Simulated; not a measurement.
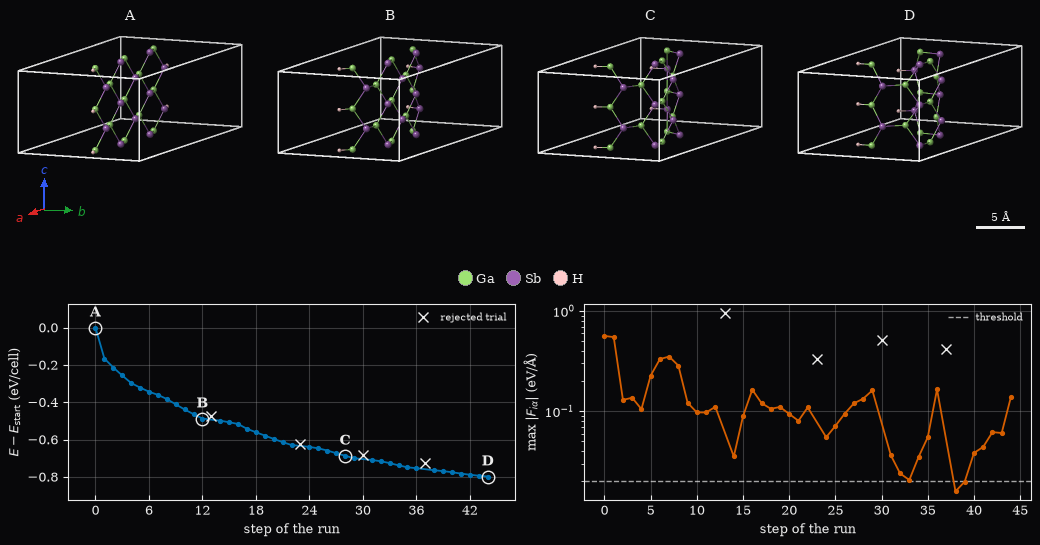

Frames of a relaxation of a wire of composition Ga5Sb5H2, marked on the history of the run. A ball-and-stick model of the 2 repeat of the cell, with the vacuum cut short, seen slightly off an axis.

Case: zigzag ribbon, 5 formula units a period, edges capped with H, edge spins opposed.

Level of theory: DFT PBE, scalar-relativistic, plane waves, PAW. (plane-wave cutoff 420 eV; k-point mesh 1 × 1 × 12; occupations gaussian; smearing width 0.05 eV; collinear spin; cell relaxed at fixed a, b, alpha, beta, gamma; force threshold 0.02 eV/Å; at most 45 steps)

Q: What happens along the run?

A: The relaxation stopped without meeting its thresholds, so the last structure isn't shown to be converged. It used up its limit of 45 steps. An H atom moves most relative to the centre of the atoms: 5.92 Å. By element the largest moves are H 5.92 Å, Ga 3.42 Å, Sb 3.32 Å. Along the periodic axis the drawn cell goes c 8.751 → 8.622 Å (−1.5 %). Near-neighbour distances that change, for instance: Ga–Sb 2.621 → 2.653 Å, Ga–Sb 2.621 → 2.632 Å. Among the angles between lasting bonds that change: Ga–Sb–H 113.2° → 97.8°, Ga–Sb–Ga 113.2° → 102.7°, Sb–Ga–H 113.2° → 122.9°. After 40 accepted moves (44 points after the start) the energy has fallen by 0.798 eV per cell of the calculation. The largest force component goes from 0.56 to 0.14 eV/Å. The line search rejected the trial steps at points 13, 23, 30, 37 of the run, counted from 0. The program noted that the starting moments weren't kept. From step 0 to 12: H atoms move most (2.02 Å), energy −0.487 eV per cell of the calculation. From step 12 to 28: an H atom moves most (2.18 Å), energy −0.199 eV per cell of the calculation. From step 28 to 44: an H atom moves most (2.21 Å), energy −0.111 eV per cell of the calculation.

| step | E − E(0), meV/atom | largest force component, eV/Å | note |
| --- | --- | --- | --- |
| 0 | 0.00 | 0.5650 |  |
| 1 | -13.82 | 0.5498 |  |
| 2 | -17.84 | 0.1299 |  |
| 3 | -21.39 | 0.1366 |  |
| 4 | -24.76 | 0.1051 |  |
| 5 | -26.80 | 0.2272 |  |
| 6 | -28.63 | 0.3318 |  |
| 7 | -30.05 | 0.3517 |  |
| 8 | -31.89 | 0.2855 |  |
| 9 | -34.26 | 0.1216 |  |
| 10 | -36.57 | 0.0975 |  |
| 12 | -40.62 | 0.1108 |  |
| 14 | -41.59 | 0.0354 |  |
| 15 | -42.26 | 0.0894 |  |
| 17 | -45.22 | 0.1209 |  |
| 19 | -48.23 | 0.1105 |  |
| 21 | -51.15 | 0.0804 |  |
| 23 | -51.95 | 0.3294 | rejected |
| 24 | -53.28 | 0.0551 |  |
| 26 | -54.89 | 0.0945 |  |
| 28 | -57.24 | 0.1336 |  |
| 30 | -57.05 | 0.5139 | rejected |
| 31 | -59.11 | 0.0364 |  |
| 33 | -60.51 | 0.0206 |  |
| 35 | -62.40 | 0.0552 |  |
| 37 | -60.26 | 0.4186 | rejected |
| 39 | -64.09 | 0.0199 |  |
| 40 | -64.59 | 0.0384 |  |
| 42 | -65.70 | 0.0620 |  |
| 44 | -66.50 | 0.1390 |  |

Timing: the PBE cell relaxation behind this (12 atoms in its input) lasted 22 min of wall time on 4 threads of AMD EPYC 9R45 (Zen 5), with a peak memory of 3.1 GiB. The command was `dft run input.yaml --threads 4 --pin off --max-ram 11264MiB --backend cpu --events-out ev --progress --plain --runs-dir out`. The host was shared with other jobs. The program was a development build.
